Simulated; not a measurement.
**Single-point calculation of ZnO**

- system: ZnO (slab, 8 atoms in the cell)
- method: DFT, LDA, dispersion d3bj, plane waves, PAW, no spin polarisation

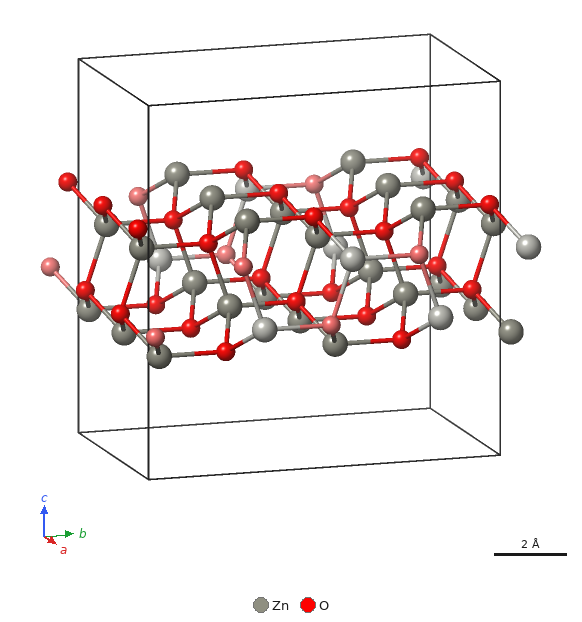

*The structure (ball-and-stick view of the 2 × 2 repeat of the cell, with the vacuum cut short, seen slightly off an axis; neighbours outside the cell are drawn fainter).*

Near neighbours in the crystal (not all of them lie inside the picture): Zn has 3 O at 1.94 to 1.95 Å; O has 3 Zn at 1.94 to 1.95 Å; Zn has 4 O at 1.94 to 1.95 Å; O has 4 Zn at 1.94 to 1.95 Å.

Key numbers:

| quantity | value |
| --- | --- |
| outcome | converged |
| electrons treated | 72 |
| free energy | −15205.9687 eV |
| Fermi energy | −1.405 eV |
| largest force (length of the vector) | 1.919 eV/Å |
| hardware | 3 threads of Arm Neoverse V1, 24 GiB of memory available, shared host |
| wall time | 9.9 s (CPU time 26 s) |
| peak memory | 0.61 GiB |

Settings noted for this run: crystal.symmetry = {"detect": false}, kpoints.mp_grid.grid = [6, 4, 1], hamiltonian.dispersion = "d3bj". These settings are looser than, or depart from, a standard set-up, so the numbers are not reference values for this system. Notes on the run: the exchange-correlation potential is rough where the density is thin; the dispersion correction has no parameters fitted for this combination and takes those fitted for PBE.

Input file:
```yaml
crystal:
  lattice:
    - [3.1865540094, 0.0, 0.0]
    - [0.0, 5.1530062734, 0.0]
    - [0.0, 0.0, 19.6795]
  atoms:
    - { symbol: Zn, position: [0.0, 0.060826915, 0.4065139958] }
    - { symbol: O, position: [0.0, 0.439173085, 0.4065139958] }
    - { symbol: Zn, position: [0.5, 0.560826915, 0.4532569982] }
    - { symbol: O, position: [0.5, 0.939173085, 0.4532569982] }
    - { symbol: Zn, position: [0.5, 0.060826915, 0.5467430018] }
    - { symbol: O, position: [0.5, 0.439173085, 0.5467430018] }
    - { symbol: Zn, position: [0.0, 0.560826915, 0.5934860042] }
    - { symbol: O, position: [0.0, 0.939173085, 0.5934860042] }
  symmetry: { detect: false }
kpoints:
  mp_grid: { grid: [6, 4, 1] }
scf:
  occupations: { method: fermi_dirac, width: 0.02 }
hamiltonian:
  xc: lda
  pseudopotentials: { kind: paw }
  dispersion: d3bj
output:
  forces: true
  stress: true
  eigenvalues: true
  populations: true
  write_density: true
  write_potential: true
  elf: true
  volumetric_format: npy
efield:
  axis: 3
  amplitude: 0
  dipole_correction: true
```

Launched with:
```bash
dft run input.yaml --threads 3 --pin off --max-ram 8192MiB --backend cpu --events-out ev --progress --plain --runs-dir out
```

What the program printed:
```
Warning: the engine holds no damping parameters fitted to this dispersion correction and functional, so the run takes those fitted to pbe (hamiltonian.dispersion, under Limitations)
Engine: dft, aarch64-unknown-linux-gnu
Pseudopotentials: kind: paw
Pseudopotential: Zn, paw, valence charge 12, recommended cutoff 420 eV (normal), Zn.paw
Pseudopotential: O, paw, valence charge 6, recommended cutoff 420 eV (normal), O.paw
Functional definition: SPW92
  exchange = slater_x
  correlation = pw_c
Crystal: 8 atoms, lattice volume = 323.144 Å³
Basis set: ecut = 420 eV, 6331 PW (Γ)
Bands: 44, of which v1, the nominal top of the filled ones, is band 36 counted from 1 (35 counted from 0)
Symmetry: 1 space group operations
k-points: 14 of 24 (time reversal used)
Non-local potential: Zn, projectors of the file, l = 0: 2, l = 1: 2, l = 2: 3, l = 3: 1
Non-local potential: O, projectors of the file, l = 0: 2, l = 1: 2, l = 2: 1
PAW form: soft (Blöchl's): semilocal exchange-correlation on the pseudo side does not see the compensation charge
PAW frozen core: Zn, regenerated for the run's functional, and the local potential with it (the file was generated under x = pbe(κ = 0.804, μ = 0.2195149727645171), c = pbe(β = 0.06672455060314922))
PAW frozen core: O, regenerated for the run's functional, and the local potential with it (the file was generated under x = pbe(κ = 0.804, μ = 0.2195149727645171), c = pbe(β = 0.06672455060314922))
PAW one-centre angular grid: Zn, 590 points (default); XC on 64 Gauss nodes
PAW one-centre angular grid: O, 110 points (default); XC on 64 Gauss nodes
Initial density: superposition of atomic densities (neutral atoms: chi_scale 0, normalization atom), corrected by the library's trained network
Initial wavefunctions: pseudopotential atomic-orbital guess
Functional: x = slater, c = lda
SCF iter   1: F=—  HF=-15206.045088 eV  |F-HF|=—  |Δ(HF+E_count)|=         —  Δρ=1.02e-2  dr2=3.16e-1  ethr=1.77e-3  p=0.000 e·Å  D=1.07e-13 V/Å  ΔV_dip=-0.00 eV  dr2_dipole=2.05e-8  V_vac-E_F(+/−)=4.86/4.86 eV  ⟨swp⟩=9.5  Hψ=3120  notcnv=0
efield: sawtooth ramp at fractional position 0.9500 (placed from the atoms, in the widest stretch of the axis that holds none; the zero of the levels goes with the place), width 0.1000; the density the first Hamiltonian is built on has a dipole p = 0.000 e·Å; the dipole correction subtracts the counter field D = 1.07e-13 V/Å, which shifts the + side's vacuum level by -0.00 eV against the − side's; the planar-averaged density in the ramp window peaks in size at 9.2e-6 e/Å³
preconditioner: auto → Resta (q_TF=auto, 2.124 Å⁻¹)  ε∞=3.5  [insulator: Δε(μ)=0.394 eV  Ē_g=11.118 eV  σ=0.020 eV  W_gap=1.00  n_scr=44 (ndim 8)  ℏωp=17.5 eV  f_vac=0.665  D(μ)=0.00/eV (n_scr^D=0)  ε∞_Penn≈3.5  vacuum switching on, ρ_ref=9.0e-3 e/Å³]
SCF iter   2: F=—  HF=-15205.978344 eV  |F-HF|=—  |Δ(HF+E_count)|=   6.67e-2  Δρ=4.41e-3  dr2=3.86e-2  ethr=4.39e-4  p=0.000 e·Å  D=2.08e-5 V/Å  ΔV_dip=-0.00 eV  dr2_dipole=3.22e-8  V_vac-E_F(+/−)=5.14/5.14 eV  ⟨swp⟩=2.4  Hψ=1300  notcnv=0  defer=36
SCF iter   3: F=—  HF=-15205.969158 eV  |F-HF|=—  |Δ(HF+E_count)|=   9.19e-3  Δρ=1.06e-3  dr2=2.93e-3  ethr=5.37e-5  p=0.000 e·Å  D=2.08e-6 V/Å  ΔV_dip=-0.00 eV  dr2_dipole=1.08e-12  V_vac-E_F(+/−)=5.06/5.06 eV  ⟨swp⟩=2.1  Hψ=1137  notcnv=0  defer=36
SCF iter   4: F=—  HF=-15205.968809 eV  |F-HF|=—  |Δ(HF+E_count)|=   3.49e-4  Δρ=6.92e-4  dr2=1.10e-3  ethr=4.06e-6  p=0.000 e·Å  D=1.80e-6 V/Å  ΔV_dip=-0.00 eV  dr2_dipole=8.98e-10  V_vac-E_F(+/−)=5.06/5.06 eV  ⟨swp⟩=3.1  Hψ=1109  notcnv=0  defer=36
SCF iter   5: F=—  HF=-15205.968617 eV  |F-HF|=—  |Δ(HF+E_count)|=   1.92e-4  Δρ=1.01e-4  dr2=1.98e-5  ethr=1.53e-6  p=-0.000 e·Å  D=-1.92e-6 V/Å  ΔV_dip=0.00 eV  dr2_dipole=1.15e-10  V_vac-E_F(+/−)=5.07/5.07 eV  ⟨swp⟩=2.4  Hψ=1103  notcnv=0  defer=36
SCF iter   6: F=—  HF=-15205.968675 eV  |F-HF|=—  |Δ(HF+E_count)|=   5.78e-5  Δρ=5.82e-5  dr2=8.15e-6  ethr=2.75e-8  p=0.000 e·Å  D=1.07e-6 V/Å  ΔV_dip=-0.00 eV  dr2_dipole=7.02e-11  V_vac-E_F(+/−)=5.07/5.07 eV  ⟨swp⟩=2.0  Hψ=1118  notcnv=0  defer=36
SCF iter   7: F=—  HF=-15205.968674 eV  |F-HF|=—  |Δ(HF+E_count)|=   1.61e-6  Δρ=2.10e-5  dr2=1.01e-6  ethr=1.13e-8  p=0.000 e·Å  D=4.61e-7 V/Å  ΔV_dip=-0.00 eV  dr2_dipole=5.91e-12  V_vac-E_F(+/−)=5.07/5.07 eV  ⟨swp⟩=2.0  Hψ=1010  notcnv=0  defer=36
SCF iter   8: F=—  HF=-15205.968673 eV  |F-HF|=—  |Δ(HF+E_count)|=   7.14e-8  Δρ=7.55e-6  dr2=1.42e-7  ethr=1.40e-9  p=-0.000 e·Å  D=-2.24e-7 V/Å  ΔV_dip=0.00 eV  dr2_dipole=2.39e-13  V_vac-E_F(+/−)=5.07/5.07 eV  ⟨swp⟩=2.0  Hψ=1084  notcnv=0  defer=36
SCF iter   9: F=-15205.968673 eV  HF=-15205.968673 eV  |F-HF|=1.81e-9  |Δ(HF+E_count)|=   1.57e-8  Δρ=1.28e-6  dr2=5.43e-9  ethr=1.39e-10  p=-0.000 e·Å  D=-7.11e-8 V/Å  ΔV_dip=0.00 eV  dr2_dipole=1.22e-12  V_vac-E_F(+/−)=5.06/5.06 eV  ⟨swp⟩=18.8  Hψ=5153  notcnv=0
SCF 1 converged in 9 iterations: F = -15205.968673 eV  dr2 = 5.43e-9
  greatest PAW one-centre occupation: 0.989 electrons in one spin orbital (limit 2), on the Zn atom at site 6 (counted from 0), in its partial waves of l = 2
WARN: The output density's exchange-correlation potential varies sharply where the density is thin. Do not read a vacuum level from v_tot or v_xc, or from such a field of the output density. On a cell that repeats whose density bears no net charge and no dipole along the vacuum's axis use v_es (v_loc + v_h of the components); under efield.dipole_correction with no amplitude use v_es + v_field, which holds any external_charges[].barrier, or the levels of the report's work_function block, which leave it out; under a non-zero efield.amplitude the vacuum is tilted and has no level; on a cell that repeats and bears such a dipole with no correction it is tilted too, and efield.dipole_correction with no amplitude gives each side of its ramp a level where efield: is served; in a cell that repeats whose density bears a net charge (total_charge, or a fill off its count) it is curved and has none; of a slab under crystal.periodic whose density bears no net charge use v_es, which has a level on each side, short of where the two are joined; of another it falls or rises all the way out and has none; of a slab beside external_charges read slab_vacuum_level instead, which it has where they leave it neutral. The grid or the basis barely resolves most such structure, and the values can differ between equally converged runs; as a rule a tighter scf.convergence.dr2_threshold does not remove it. Where the density itself ripples (under the LDA too) a higher basis.ecutwfc lessens it. The files hold the spikes' plane waves up to the density's cutoff. Files: v_tot_of_output_density and the like, and their columns of v_z.tsv (output.write_potential); v_xc_of_output_density and the like, and their columns of v_comp_z.tsv (output.write_potential_components). Measured: with its Gaussian average of σ = 0.25 Å subtracted twice, the exchange-correlation potential is over 0.1 eV at 1102 of the grid points where the equally averaged density (valence and model cores) is under 1e-3 e/Å³, and 0.439 eV at the most among them, at an averaged density of 5.4e-5 e/Å³. The input density's (outcome.potential() and, of a run that writes arrays, v_tot and v_xc) is over 0.1 eV, so measured, at 1101 points of its own thin density, 0.438 eV at the most. See output.write_potential in the manual, Limitations
SCF converged after 9 iterations
Free energy (F): -15205.968673 eV
Harris-Foulkes:  -15205.968673 eV  (|F-HF|=1.81e-9)
Internal energy: -15205.968673 eV  (E = F + TS)
E sigma→0 (E₀):  -15205.968673 eV
Entropy (-TS):   -0.000000 eV (-0.000 meV/atom)
Fermi energy:    -1.404597 eV
Dipole field:    D = 0.000001 V/Å  (p = 0.000002 e·Å, saw-weighted, corrected)
Work function:   Φ+ = 5.0648 eV   Φ− = 5.0648 eV
Levels:          The Fermi level and band energies are counted from a zero that moves with the ramp; work functions are not
--- Per-component energies (eV) ---
  E_band       = -536.902056
  E_kinetic    = 1216.053044
  E_local      = -58833.507482  (includes V_loc(G=0)·N_el)
  E_nonlocal   = 2685.099510
  E_hartree    = 28367.566327
  E_xc         = -825.163147
  E_vxc        = -578.321684  (∫ρ·V_xc dr)
  E_paw        = -7626.561089  (= ΣΔE_a)
  E_vpaw       = -1761.355351  (= ΣTr[D̂ρ^β])
  E_aug_tail   = 0.008525  (compensation charges beyond the density's cutoff)
  E_efield     = 0.000000  (sawtooth field / dipole correction)
  E_vefield    = 0.000000  (∫n·V_field dr)
  E_ewald      = 19805.123434
  E_disp       = -1.204047  (pairwise vdW)
  E_core_change = 6.616251  (= ΣΔE_core)
  E_smearing   = -0.000000  (= −TS)
  E_closure    = -0.000000  (closes the sum)
  Σ components = -15205.968673   (vs F -15205.968673, Δ=0.00e0)
--- Forces (eV/Å), atoms counted from 1 ---
  atom   1  Zn     0.00000002     1.30671618     1.40563240
  atom   2  O      0.00000011    -0.72572166     0.39987416
  atom   3  Zn    -0.00000001    -0.50175420    -0.96705759
  atom   4  O      0.00000029    -0.07919557    -1.24634506
  atom   5  Zn    -0.00000001    -0.50175482     0.96705871
  atom   6  O      0.00000021    -0.07919628     1.24634269
  atom   7  Zn     0.00000004     1.30671697    -1.40563160
  atom   8  O      0.00000002    -0.72571989    -0.39987046
  max |Σ_I F_I| component: 9.07e-5 eV/Å
--- Stress (GPa, compression-positive) ---
       -2.080591      -0.000000       0.000000
       -0.000000      -3.509423       0.000000
        0.000000       0.000000      -1.279794
  P = ⅓ Tr σ = -2.2899 GPa (-22.899 kbar)
--- Band table (eV; the first three rows and the last of 14) ---
  k-point 0: bands = ["-20.0342", "-19.6751", "-18.1864", "-18.1052", "-8.5013", "-8.4230", "-8.2437", "-8.2194", "-7.9608", "-7.8997", "-7.4974", "-7.4366", "-7.4205", "-7.3782", "-7.3275", "-7.2173", "-7.0317", "-6.9106", "-6.8837", "-6.7236", "-6.6685", "-6.3343", "-6.2414", "-6.2254", "-6.1307", "-5.8485", "-5.2473", "-4.5475", "-4.0132", "-3.2764", "-2.9387", "-2.6079", "-2.6032", "-2.1737", "-2.0530", "-1.6922", "-1.1170", "0.2107", "2.5592", "3.6267", "3.6555", "4.2056", "4.7400", "5.0165"]
  k-point 1: bands = ["-19.9630", "-19.7032", "-18.1998", "-18.1360", "-8.5619", "-8.5091", "-8.2382", "-8.2199", "-8.0616", "-8.0550", "-7.5890", "-7.5344", "-7.4310", "-7.3881", "-7.3613", "-7.3497", "-6.9712", "-6.9312", "-6.9052", "-6.8052", "-6.6131", "-6.3995", "-6.3208", "-6.2597", "-5.6755", "-5.4959", "-4.7522", "-4.5012", "-3.8079", "-3.2522", "-3.2270", "-2.9439", "-2.4971", "-2.2486", "-2.1138", "-1.8149", "-0.2856", "0.4373", "2.5419", "3.4462", "3.8716", "3.8746", "4.5680", "4.6603"]
  k-point 2: bands = ["-19.8115", "-19.8115", "-18.1902", "-18.1902", "-8.6170", "-8.6170", "-8.2264", "-8.2264", "-8.1576", "-8.1576", "-7.6518", "-7.6518", "-7.4123", "-7.4123", "-7.3957", "-7.3957", "-6.9386", "-6.9386", "-6.8891", "-6.8891", "-6.5075", "-6.5075", "-6.2989", "-6.2989", "-5.3498", "-5.3498", "-4.2184", "-4.2184", "-3.4166", "-3.4166", "-3.3937", "-3.3937", "-2.3731", "-2.3731", "-2.0570", "-2.0569", "0.5838", "0.5838", "2.7151", "2.7151", "3.7714", "3.7714", "5.0268", "5.0268"]
  k-point 13: bands = ["-19.5291", "-19.5291", "-17.9209", "-17.9209", "-8.3423", "-8.3423", "-8.3024", "-8.3024", "-7.7313", "-7.7313", "-7.6528", "-7.6528", "-7.3600", "-7.3600", "-7.1716", "-7.1716", "-7.1344", "-7.1344", "-6.8415", "-6.8415", "-6.2103", "-6.2103", "-6.2036", "-6.2036", "-5.7139", "-5.7139", "-5.6751", "-5.6751", "-3.9626", "-3.9626", "-3.3893", "-3.3893", "-3.3172", "-3.3172", "-2.5600", "-2.5600", "2.2276", "2.2276", "3.8440", "3.8440", "4.6749", "4.6749", "6.6143", "6.6143"]
--- Löwdin populations: 8 sites ---
  site symbol       q [e]
     0     Zn     10.6280
     1      O      7.2058
     2     Zn     10.5682
     3      O      7.2188
     4     Zn     10.5682
     5      O      7.2188
     6     Zn     10.6280
     7      O      7.2058
  spilling = 0.010533 (of n_electrons = 72.000000)
```

File populations.tsv:
```
# site	symbol	l	j	q
# orbitals = lowdin
# n_electrons = 72.000000
# spilling = 0.010533
0	Zn	0_4S	-	0.659129
0	Zn	2_3D	-	9.968830
1	O	0_2S	-	1.882482
1	O	1_2P	-	5.323346
2	Zn	0_4S	-	0.605171
2	Zn	2_3D	-	9.963060
3	O	0_2S	-	1.868911
3	O	1_2P	-	5.349882
4	Zn	0_4S	-	0.605171
4	Zn	2_3D	-	9.963060
5	O	0_2S	-	1.868912
5	O	1_2P	-	5.349883
6	Zn	0_4S	-	0.659129
6	Zn	2_3D	-	9.968830
7	O	0_2S	-	1.882482
7	O	1_2P	-	5.323344
```

File rho_z.tsv:
```
# z_ang	rho[e/angstrom^3]
# format = dft-planar-average/11
# lattice	3.186554009	0.000000000	0.000000000
# lattice	0.000000000	5.153006273	0.000000000
# lattice	0.000000000	0.000000000	19.679500000
# sites	8
# site	30	0.000000000	0.313441475	7.999992180
# site	8	0.000000000	2.263061662	7.999992180
# site	30	1.593277005	2.889944611	8.919871096
# site	8	1.593277005	4.839564799	8.919871096
# site	30	1.593277005	0.313441475	10.759628904
# site	8	1.593277005	2.263061662	10.759628904
# site	30	0.000000000	2.889944611	11.679507820
# site	8	0.000000000	4.839564799	11.679507820
0.000000	-6.522864e-6
0.145774	6.591918e-6
0.291548	-6.440116e-6
0.437322	6.426832e-6
0.583096	-6.192011e-6
0.728870	6.097764e-6
0.874644	-5.777007e-6
1.020419	5.615586e-6
1.166193	-5.215414e-6
1.311967	4.979555e-6
1.457741	-4.506285e-6
1.603515	4.221449e-6
1.749289	-3.658602e-6
1.895063	3.345279e-6
2.040837	-2.695337e-6
2.186611	2.392289e-6
2.332385	-1.604225e-6
2.478159	1.382393e-6
2.623933	-3.920773e-7
2.769707	4.284367e-7
2.915481	1.028845e-6
3.061256	-4.097519e-7
3.207030	2.743706e-6
3.352804	-7.446455e-7
3.498578	5.224199e-6
3.644352	-1.403282e-7
3.790126	9.122046e-6
3.935900	2.989316e-6
4.081674	1.678217e-5
4.227448	1.137894e-5
4.373222	3.220712e-5
4.518996	3.258543e-5
4.664770	6.719886e-5
4.810544	8.237282e-5
4.956319	1.449773e-4
5.102093	2.000223e-4
5.247867	3.275321e-4
5.393641	4.748582e-4
5.539415	7.487716e-4
5.685189	1.123667e-3
5.830963	1.752057e-3
5.976737	2.664604e-3
6.122511	4.132830e-3
6.268285	6.377529e-3
6.414059	9.951457e-3
6.559833	1.551908e-2
6.705607	2.443878e-2
6.851381	3.887959e-2
6.997156	6.270798e-2
7.142930	1.029827e-1
7.288704	1.711264e-1
7.434478	2.888712e-1
7.580252	5.053508e-1
7.726026	8.643535e-1
7.871800	1.274896e0
8.017574	1.456981e0
8.163348	1.274572e0
8.309122	9.679419e-1
8.454896	8.280184e-1
8.600670	9.529744e-1
8.746444	1.261036e0
8.892219	1.467055e0
9.037993	1.307462e0
9.183767	8.998701e-1
9.329541	5.365029e-1
9.475315	3.219829e-1
9.621089	2.162943e-1
9.766863	1.717602e-1
9.912637	1.717603e-1
10.058411	2.162943e-1
10.204185	3.219829e-1
10.349959	5.365029e-1
10.495733	8.998701e-1
10.641507	1.307462e0
10.787281	1.467055e0
10.933056	1.261035e0
11.078830	9.529743e-1
11.224604	8.280184e-1
11.370378	9.679419e-1
11.516152	1.274572e0
11.661926	1.456981e0
11.807700	1.274896e0
11.953474	8.643536e-1
12.099248	5.053508e-1
12.245022	2.888712e-1
12.390796	1.711264e-1
12.536570	1.029827e-1
12.682344	6.270797e-2
12.828119	3.887959e-2
12.973893	2.443879e-2
13.119667	1.551908e-2
13.265441	9.951458e-3
13.411215	6.377529e-3
13.556989	4.132830e-3
13.702763	2.664603e-3
13.848537	1.752056e-3
13.994311	1.123666e-3
14.140085	7.487710e-4
14.285859	4.748577e-4
14.431633	3.275316e-4
14.577407	2.000218e-4
14.723181	1.449770e-4
14.868956	8.237250e-5
15.014730	6.719880e-5
15.160504	3.258518e-5
15.306278	3.220714e-5
15.452052	1.137868e-5
15.597826	1.678232e-5
15.743600	2.989050e-6
15.889374	9.122215e-6
16.035148	-1.406258e-7
16.180922	5.224406e-6
16.326696	-7.449418e-7
16.472470	2.743945e-6
16.618244	-4.100438e-7
16.764019	1.029102e-6
16.909793	4.281518e-7
17.055567	-3.918108e-7
17.201341	1.382116e-6
17.347115	-1.603960e-6
17.492889	2.392029e-6
17.638663	-2.695088e-6
17.784437	3.345035e-6
17.930211	-3.658376e-6
18.075985	4.221231e-6
18.221759	-4.506087e-6
18.367533	4.979367e-6
18.513307	-5.215251e-6
18.659081	5.615435e-6
18.804856	-5.776880e-6
18.950630	6.097652e-6
19.096404	-6.191924e-6
19.242178	6.426764e-6
19.387952	-6.440073e-6
19.533726	6.591894e-6
```
